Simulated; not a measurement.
# Geometry relaxation of AlP (part 1 of 2)

AlP (P6₃/mmc, 4 atoms in the cell), computed with DFT, PBE, PAW with the program's default frozen-core files, scalar-relativistic, no spin polarisation.

The structure was built on a prototype by a generator; it need not be a known phase. Its volume is 0.78 times that of the source entry. It belongs to a series of runs on one base structure; here: NiAs relaxed under pressure, PAW files.

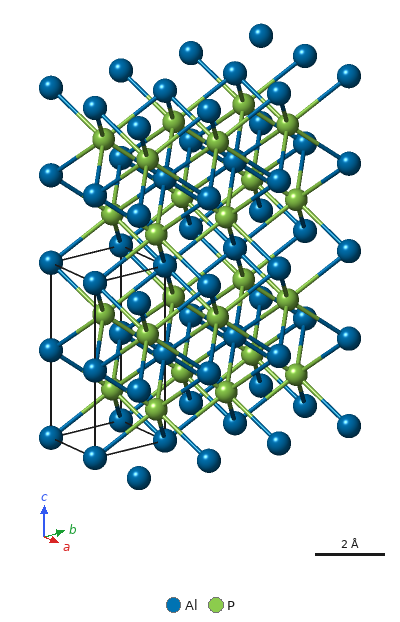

Fig. 1: The structure as given in the input (ball-and-stick view of the cell of the calculation, repeated 2 × 3 × 2, seen slightly off an axis). Near neighbours in the crystal (not all of them lie inside the picture): Al has 6 P at 2.34 Å; P has 6 Al at 2.34 Å.

### Input file
```yaml
crystal:
  lattice:
    - [3.358844911, 0.0, 0.0]
    - [-1.6794224555, 2.9088450203, 0.0]
    - [0.0, 0.0, 5.206209612]
  atoms:
    - { symbol: Al, position: [0.0, 0.0, 0.0] }
    - { symbol: Al, position: [0.0, 0.0, 0.5] }
    - { symbol: P, position: [0.3333333333, 0.6666666667, 0.25] }
    - { symbol: P, position: [0.6666666667, 0.3333333333, 0.75] }
kpoints:
  mp_grid: { grid: [12, 12, 7] }
scf:
  occupations: { method: fermi_dirac, width: 0.08 }
hamiltonian:
  xc: pbe
  pseudopotentials: { kind: paw }
output:
  forces: true
  stress: true
  eigenvalues: true
  write_density: true
  write_potential: true
  elf: true
  volumetric_format: npy
relax:
  f_tol: 0.005
  max_steps: 40
  cell: { p_target: 43.0, stress_tol: 0.03 }
```

Launched with:
```bash
dft run input.yaml --threads 1 --pin off --max-ram 3584MiB --backend cpu --events-out ev --progress --plain --runs-dir out
```

### Log
```
Engine: dft, x86_64-unknown-linux-gnu
Pseudopotentials: kind: paw
Pseudopotential: Al, paw, valence charge 3, recommended cutoff 420 eV (normal), Al.paw
Pseudopotential: P, paw, valence charge 5, recommended cutoff 420 eV (normal), P.paw
Functional definition: PBE
  parameter kappa = 0.804
  parameter beta = 0.06672455060314922
  exchange = pbe_x(kappa = kappa, mu = beta*pi^2/3)
  correlation = pbe_c(beta = beta)
Crystal: 4 atoms, lattice volume = 50.867 Å³
Basis set: ecut = 420 eV, 977 PW (Γ), exchange–correlation on 48×48×72 points (8 copies of the dense FFT grid, shifted against one another)
Bands: 12, of which v1, the nominal top of the filled ones, is band 8 counted from 1 (7 counted from 0)
Symmetry: 24 space group operations
Space group: P63/mmc (ITA 194), of the structure as read, at distance tolerance 3.7e-5 Å
k-points: 76 of 1008
Non-local potential: Al, projectors of the file, l = 0: 2, l = 1: 2, l = 2: 1
Non-local potential: P, projectors of the file, l = 0: 2, l = 1: 2, l = 2: 2
PAW form: soft (Blöchl's): semilocal exchange-correlation on the pseudo side does not see the compensation charge
PAW one-centre angular grid: Al, 110 points (default); XC on 64 Gauss nodes
PAW one-centre angular grid: P, 110 points (default); XC on 64 Gauss nodes
Initial density: superposition of atomic densities (neutral atoms: chi_scale 0, normalization atom), corrected by the library's trained network
Initial wavefunctions: pseudopotential atomic-orbital guess
Functional: x = pbe(κ = 0.804, μ = 0.2195149727645171), c = pbe(β = 0.06672455060314922)
SCF iter   1: F=—  HF=-2586.351010 eV  |F-HF|=—  |Δ(HF+E_count)|=         —  Δρ=2.41e-3  dr2=2.23e-3  ethr=1.77e-3  ⟨swp⟩=6.7  Hψ=6832  notcnv=0
preconditioner: auto → none  [insulator: Δε(μ)=0.177 eV  Ē_g=9.716 eV  σ=0.080 eV  W_gap=0.50  n_scr=8 (ndim 8)  ℏωp=20.8 eV  f_vac=0.000  D(μ)=0.28/eV (n_scr^D=0)  ε∞_Penn≈5.6]
SCF iter   2: F=—  HF=-2586.350826 eV  |F-HF|=—  |Δ(HF+E_count)|=   1.84e-4  Δρ=1.04e-3  dr2=3.02e-4  ethr=1.40e-5  ⟨swp⟩=2.4  Hψ=2098  notcnv=0
SCF iter   3: F=—  HF=-2586.350886 eV  |F-HF|=—  |Δ(HF+E_count)|=   6.04e-5  Δρ=2.42e-4  dr2=2.35e-5  ethr=1.89e-6  ⟨swp⟩=2.7  Hψ=1546  notcnv=0
SCF iter   4: F=—  HF=-2586.350891 eV  |F-HF|=—  |Δ(HF+E_count)|=   4.49e-6  Δρ=7.46e-5  dr2=1.39e-6  ethr=1.47e-7  ⟨swp⟩=2.4  Hψ=1543  notcnv=0
iter 5 did not close the SCF: its close was put off for the readings that it lacked (scf_convergence_deferred on its scf_iter line)
SCF iter   5: F=-2586.350892 eV  HF=-2586.350892 eV  |F-HF|=4.97e-8  |Δ(HF+E_count)|=   1.28e-6  Δρ=9.90e-6  dr2=7.38e-8  ethr=8.68e-9  ⟨swp⟩=2.1  Hψ=1515  notcnv=0
SCF iter   6: F=-2586.350892 eV  HF=-2586.350892 eV  |F-HF|=3.64e-11  |Δ(HF+E_count)|=   2.49e-8  Δρ=5.86e-7  dr2=1.02e-10  ethr=4.61e-10  ⟨swp⟩=6.5  Hψ=6127  notcnv=0
SCF 1 converged in 6 iterations: F = -2586.350892 eV  dr2 = 1.02e-10
  greatest PAW one-centre occupation: 0.795 electrons in one spin orbital (limit 2), on the P atom at site 3 (counted from 0), in its partial waves of l = 0
relax step   1: F+E_penalty+E_count = -2586.35089210 eV  Δ(F+E_penalty+E_count) = +0.000e0 eV  max|allowed force component| = 2.961e-16 eV/Å  Δτ_max = 0.0000 Å  P = +42.637 GPa  Ω = 50.867 Å³  (6 SCF iters, dr2 threshold 1.00e-7 eV, accepted)
Crystal: 4 atoms, lattice volume = 50.684 Å³
Basis set: ecut = 420 eV, 989 PW (Γ), exchange–correlation on 48×48×72 points (8 copies of the dense FFT grid, shifted against one another)
Initial density: handed on by an earlier stage of this run
Initial wavefunctions: those handed on with the density
iter 1 solved again at ethr=1.73e-5 eV; its pass at ethr=3.10e-3 eV (dr2=2.76e-3 eV) is discarded
SCF iter   1: F=—  HF=-2586.336706 eV  |F-HF|=—  |Δ(HF+E_count)|=         —  Δρ=2.50e-3  dr2=2.77e-3  ethr=1.73e-5  ⟨swp⟩=1.1  Hψ=7257  notcnv=0
preconditioner: auto → none  [metal: Δε(μ)=0.053 eV  Ē_g=9.719 eV  σ=0.080 eV  W_gap=0.16  n_scr=8 (ndim 8)  ℏωp=20.9 eV  f_vac=0.000  D(μ)=0.49/eV (n_scr^D=2)]
SCF iter   2: F=—  HF=-2586.336114 eV  |F-HF|=—  |Δ(HF+E_count)|=   5.92e-4  Δρ=1.00e-3  dr2=2.96e-4  ethr=1.73e-5  ⟨swp⟩=2.1  Hψ=1528  notcnv=0
SCF iter   3: F=—  HF=-2586.336109 eV  |F-HF|=—  |Δ(HF+E_count)|=   4.51e-6  Δρ=2.71e-4  dr2=1.91e-5  ethr=1.85e-6  ⟨swp⟩=1.0  Hψ=912  notcnv=0
SCF iter   4: F=-2586.336114 eV  HF=-2586.336114 eV  |F-HF|=9.76e-8  |Δ(HF+E_count)|=   4.52e-6  Δρ=3.32e-5  dr2=2.67e-7  ethr=2.50e-9  ⟨swp⟩=8.0  Hψ=7252  notcnv=0
SCF 2 converged in 4 iterations: F = -2586.336114 eV  dr2 = 2.67e-7
  greatest PAW one-centre occupation: 0.796 electrons in one spin orbital (limit 2), on the P atom at site 3 (counted from 0), in its partial waves of l = 0
relax step   2: F+E_penalty+E_count = -2586.33611391 eV  Δ(F+E_penalty+E_count) = +1.478e-2 eV  max|allowed force component| = 1.480e-16 eV/Å  Δτ_max = 0.0000 Å  P = +43.354 GPa  Ω = 50.684 Å³  energy of the carried Pulay correction = +8.585e-5 eV  (4 SCF iters, dr2 threshold 4.00e-7 eV, accepted)
Crystal: 4 atoms, lattice volume = 50.718 Å³
iter 1 solved again at ethr=1.41e-6 eV; its pass at ethr=3.10e-3 eV (dr2=2.26e-4 eV) is discarded
SCF iter   1: F=—  HF=-2586.347395 eV  |F-HF|=—  |Δ(HF+E_count)|=         —  Δρ=7.26e-4  dr2=1.98e-4  ethr=1.41e-6  ⟨swp⟩=2.4  Hψ=6918  notcnv=0
preconditioner: auto → none  [metal: Δε(μ)=0.072 eV  Ē_g=9.707 eV  σ=0.080 eV  W_gap=0.22  n_scr=8 (ndim 8)  ℏωp=20.9 eV  f_vac=0.000  D(μ)=0.43/eV (n_scr^D=2)]
SCF iter   2: F=—  HF=-2586.347332 eV  |F-HF|=—  |Δ(HF+E_count)|=   6.23e-5  Δρ=3.15e-4  dr2=2.98e-5  ethr=1.23e-6  ⟨swp⟩=2.0  Hψ=1359  notcnv=0
SCF iter   3: F=—  HF=-2586.347332 eV  |F-HF|=—  |Δ(HF+E_count)|=   1.79e-8  Δρ=5.40e-5  dr2=8.40e-7  ethr=1.86e-7  ⟨swp⟩=1.3  Hψ=1005  notcnv=0
SCF iter   4: F=-2586.347332 eV  HF=-2586.347332 eV  |F-HF|=1.06e-9  |Δ(HF+E_count)|=   1.04e-7  Δρ=8.79e-6  dr2=2.37e-8  ethr=2.50e-9  ⟨swp⟩=9.3  Hψ=6955  notcnv=0
SCF 3 converged in 4 iterations: F = -2586.347332 eV  dr2 = 2.37e-8
relax step   3: F+E_penalty+E_count = -2586.34733245 eV  Δ(F+E_penalty+E_count) = -1.122e-2 eV  max|allowed force component| = 2.220e-16 eV/Å  Δτ_max = 0.0000 Å  P = +43.098 GPa  Ω = 50.718 Å³  energy of the carried Pulay correction = +7.853e-5 eV  (4 SCF iters, dr2 threshold 4.00e-7 eV, accepted)
Crystal: 4 atoms, lattice volume = 50.734 Å³
iter 1 solved again at ethr=5.89e-8 eV; its pass at ethr=3.10e-3 eV (dr2=9.43e-6 eV) is discarded
SCF iter   1: F=—  HF=-2586.351764 eV  |F-HF|=—  |Δ(HF+E_count)|=         —  Δρ=1.49e-4  dr2=8.40e-6  ethr=5.89e-8  ⟨swp⟩=2.5  Hψ=6804  notcnv=0
preconditioner: auto → none  [metal: Δε(μ)=0.075 eV  Ē_g=9.704 eV  σ=0.080 eV  W_gap=0.23  n_scr=8 (ndim 8)  ℏωp=20.9 eV  f_vac=0.000  D(μ)=0.42/eV (n_scr^D=2)]
SCF iter   2: F=—  HF=-2586.351733 eV  |F-HF|=—  |Δ(HF+E_count)|=   3.12e-5  Δρ=6.62e-5  dr2=1.41e-6  ethr=5.25e-8  ⟨swp⟩=1.2  Hψ=1006  notcnv=0
SCF iter   3: F=-2586.351733 eV  HF=-2586.351733 eV  |F-HF|=2.08e-9  |Δ(HF+E_count)|=   8.66e-8  Δρ=8.38e-6  dr2=1.98e-8  ethr=1.39e-9  ⟨swp⟩=7.4  Hψ=6129  notcnv=0
SCF 4 converged in 3 iterations: F = -2586.351733 eV  dr2 = 1.98e-8
relax step   4: F+E_penalty+E_count = -2586.35173278 eV  Δ(F+E_penalty+E_count) = -4.400e-3 eV  max|allowed force component| = 1.110e-16 eV/Å  Δτ_max = 0.0000 Å  P = +42.997 GPa  Ω = 50.734 Å³  energy of the carried Pulay correction = +7.372e-5 eV  (3 SCF iters, dr2 threshold 2.22e-7 eV, accepted)
iter 1 solved again at ethr=9.78e-10 eV; its pass at ethr=3.10e-3 eV (dr2=1.57e-7 eV) is discarded
SCF iter   1: F=—  HF=-2586.351784 eV  |F-HF|=—  |Δ(HF+E_count)|=         —  Δρ=1.63e-5  dr2=1.38e-7  ethr=9.78e-10  ⟨swp⟩=2.3  Hψ=6853  notcnv=0
preconditioner: auto → none  [metal: Δε(μ)=0.074 eV  Ē_g=9.704 eV  σ=0.080 eV  W_gap=0.23  n_scr=8 (ndim 8)  ℏωp=20.9 eV  f_vac=0.000  D(μ)=0.42/eV (n_scr^D=2)]
SCF iter   2: F=—  HF=-2586.351755 eV  |F-HF|=—  |Δ(HF+E_count)|=   2.96e-5  Δρ=5.89e-6  dr2=1.24e-8  ethr=8.65e-10  ⟨swp⟩=2.0  Hψ=1504  notcnv=0
SCF iter   3: F=-2586.351755 eV  HF=-2586.351755 eV  |F-HF|=9.64e-11  |Δ(HF+E_count)|=   2.09e-9  Δρ=1.92e-6  dr2=1.09e-9  ethr=2.43e-11  ⟨swp⟩=6.9  Hψ=4499  notcnv=0
SCF 5 converged in 3 iterations: F = -2586.351755 eV  dr2 = 1.09e-9
relax step   5: F+E_penalty+E_count = -2586.35175485 eV  Δ(F+E_penalty+E_count) = -2.207e-5 eV  max|allowed force component| = 1.480e-16 eV/Å  Δτ_max = 0.0000 Å  P = +43.000 GPa  Ω = 50.734 Å³  energy of the carried Pulay correction = +7.352e-5 eV  (3 SCF iters, dr2 threshold 3.88e-9 eV, accepted)
Initial wavefunctions: pseudopotential atomic-orbital guess (no wavefunctions were taken with the density)
iter 1 solved again at ethr=2.29e-7 eV; its pass at ethr=3.10e-3 eV (dr2=3.67e-5 eV) is discarded
SCF iter   1: F=—  HF=-2586.351975 eV  |F-HF|=—  |Δ(HF+E_count)|=         —  Δρ=4.50e-5  dr2=9.64e-8  ethr=2.29e-7  ⟨swp⟩=3.1  Hψ=9461  notcnv=0
SCF iter   2: F=—  HF=-2586.351946 eV  |F-HF|=—  |Δ(HF+E_count)|=   2.84e-5  Δρ=2.28e-5  dr2=2.62e-8  ethr=6.03e-10  ⟨swp⟩=2.0  Hψ=1519  notcnv=0
SCF iter   3: F=—  HF=-2586.351947 eV  |F-HF|=—  |Δ(HF+E_count)|=   2.42e-7  Δρ=3.70e-6  dr2=3.96e-9  ethr=1.64e-10  ⟨swp⟩=2.0  Hψ=1519  notcnv=0
SCF iter   4: F=—  HF=-2586.351947 eV  |F-HF|=—  |Δ(HF+E_count)|=   2.88e-9  Δρ=5.91e-7  dr2=2.17e-10  ethr=2.47e-11  ⟨swp⟩=2.7  Hψ=1588  notcnv=0
SCF iter   5: F=-2586.351947 eV  HF=-2586.351947 eV  |F-HF|=0.00e0  |Δ(HF+E_count)|=  4.91e-11  Δρ=1.67e-7  dr2=1.09e-11  ethr=1.00e-12  ⟨swp⟩=4.6  Hψ=5115  notcnv=0
SCF 6 converged in 5 iterations: F = -2586.351947 eV  dr2 = 1.09e-11
relax step   6: F+E_penalty+E_count = -2586.35194653 eV  Δ(F+E_penalty+E_count) = -1.917e-4 eV  max|allowed force component| = 1.480e-16 eV/Å  Δτ_max = 0.0000 Å  P = +43.006 GPa  Ω = 50.734 Å³  stress off target by 4.63e-2 GPa  SCF on the basis re-selected at this cell (its energy is not comparable with the rows above)  (5 SCF iters)
basis re-selected at this cell: Δ(F+E_penalty+E_count) = -1.917e-4 eV, ΔP = +0.007 GPa vs the last step (what re-selecting the basis moved, of the pressure what is left beyond the Pulay correction that the steps carried, after the strain that the cell walked since its last selection, with what the two solves' SCF thresholds leave and, on support functions, any second-order correction that the steps lacked; it is no measure of the basis error at this ecutwfc). This SCF's stress stands 4.63e-2 GPa from its target on what of the cell is left free (relax.cell.stress_tol is 3.00e-2 GPa) and its largest allowed force component is 1.48e-16 eV/Å (relax.f_tol is 5.00e-3 eV/Å): not within both, so this SCF does not close the relaxation
Crystal: 4 atoms, lattice volume = 50.735 Å³
iter 1 solved again at ethr=1.27e-9 eV; its pass at ethr=3.10e-3 eV (dr2=2.04e-7 eV) is discarded
SCF iter   1: F=—  HF=-2586.352167 eV  |F-HF|=—  |Δ(HF+E_count)|=         —  Δρ=2.24e-5  dr2=1.80e-7  ethr=1.27e-9  ⟨swp⟩=2.2  Hψ=6860  notcnv=0
SCF iter   2: F=—  HF=-2586.352138 eV  |F-HF|=—  |Δ(HF+E_count)|=   2.93e-5  Δρ=1.05e-5  dr2=3.80e-8  ethr=1.12e-9  ⟨swp⟩=2.1  Hψ=1465  notcnv=0
SCF iter   3: F=-2586.352138 eV  HF=-2586.352138 eV  |F-HF|=1.06e-9  |Δ(HF+E_count)|=   2.43e-9  Δρ=1.59e-6  dr2=1.85e-9  ethr=3.35e-11  ⟨swp⟩=5.2  Hψ=5283  notcnv=0
SCF 7 converged in 3 iterations: F = -2586.352138 eV  dr2 = 1.85e-9
relax step   7: F+E_penalty+E_count = -2586.35213768 eV  Δ(F+E_penalty+E_count) = -1.911e-4 eV  max|allowed force component| = 8.327e-17 eV/Å  Δτ_max = 0.0000 Å  P = +43.000 GPa  Ω = 50.735 Å³  energy of the carried Pulay correction = -2.029e-7 eV  (3 SCF iters, dr2 threshold 5.36e-9 eV, accepted)
iter 1 solved again at ethr=2.33e-7 eV; its pass at ethr=3.10e-3 eV (dr2=3.73e-5 eV) is discarded
SCF iter   1: F=—  HF=-2586.352168 eV  |F-HF|=—  |Δ(HF+E_count)|=         —  Δρ=4.27e-6  dr2=1.09e-8  ethr=2.33e-7  ⟨swp⟩=3.1  Hψ=9474  notcnv=0
eigensolver tolerance schedule: the retry pair's looser diagonalisation over-reported the residual by 3419.34 of it (diagonalisation noise at 0.35 of the residual, at the tolerance the schedule requests for it); recorded, not acted on — ethr = c·dr2/N_el stays at c = 1.0e-1
SCF iter   2: F=—  HF=-2586.352139 eV  |F-HF|=—  |Δ(HF+E_count)|=   2.92e-5  Δρ=1.72e-6  dr2=1.96e-9  ethr=6.82e-11  ⟨swp⟩=2.8  Hψ=1799  notcnv=0
SCF iter   3: F=—  HF=-2586.352139 eV  |F-HF|=—  |Δ(HF+E_count)|=  5.64e-10  Δρ=7.62e-7  dr2=3.11e-10  ethr=1.22e-11  ⟨swp⟩=2.1  Hψ=1502  notcnv=0
SCF iter   4: F=-2586.352139 eV  HF=-2586.352139 eV  |F-HF|=6.82e-12  |Δ(HF+E_count)|=  4.96e-11  Δρ=2.16e-7  dr2=1.33e-11  ethr=1.00e-12  ⟨swp⟩=4.9  Hψ=5463  notcnv=0
SCF 8 converged in 4 iterations: F = -2586.352139 eV  dr2 = 1.33e-11
relax step   8: F+E_penalty+E_count = -2586.35213905 eV  Δ(F+E_penalty+E_count) = -1.371e-6 eV  max|allowed force component| = 2.776e-17 eV/Å  Δτ_max = 0.0000 Å  P = +43.000 GPa  Ω = 50.735 Å³  stress off target by 3.39e-4 GPa  SCF on the basis re-selected at this cell (its energy is not comparable with the rows above)  (4 SCF iters)
```

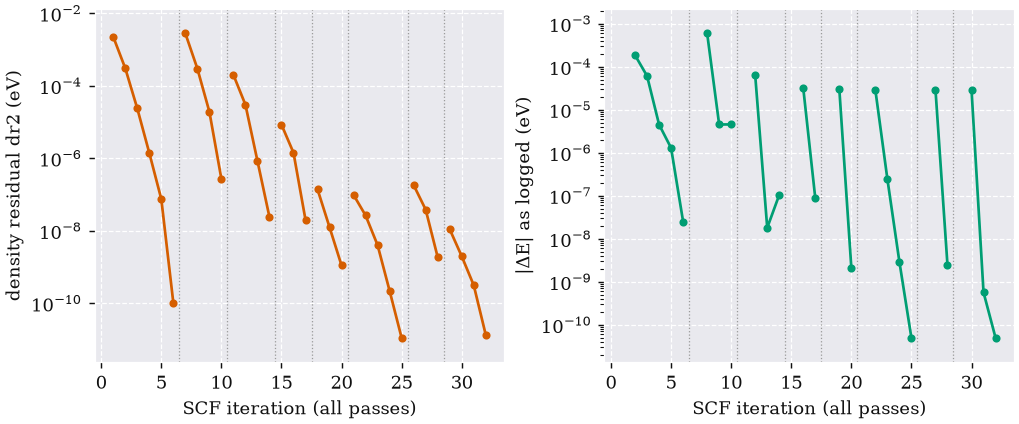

Fig. 2: Convergence of the self-consistent field: density residual dr2 and size of the energy change against the SCF iteration. The dotted lines part the SCF passes of the relaxation: geometry steps, rejected trials and re-solves on a re-selected basis. The 8 passes take 3 to 6 iterations each, 32 in all.

Cost: the run behind this (4 atoms in its input) took 11 s of wall time on one thread of Intel Xeon 6975P-C (Granite Rapids), with a peak memory of 0.38 GiB. The host was shared with other jobs. The program was a development build.
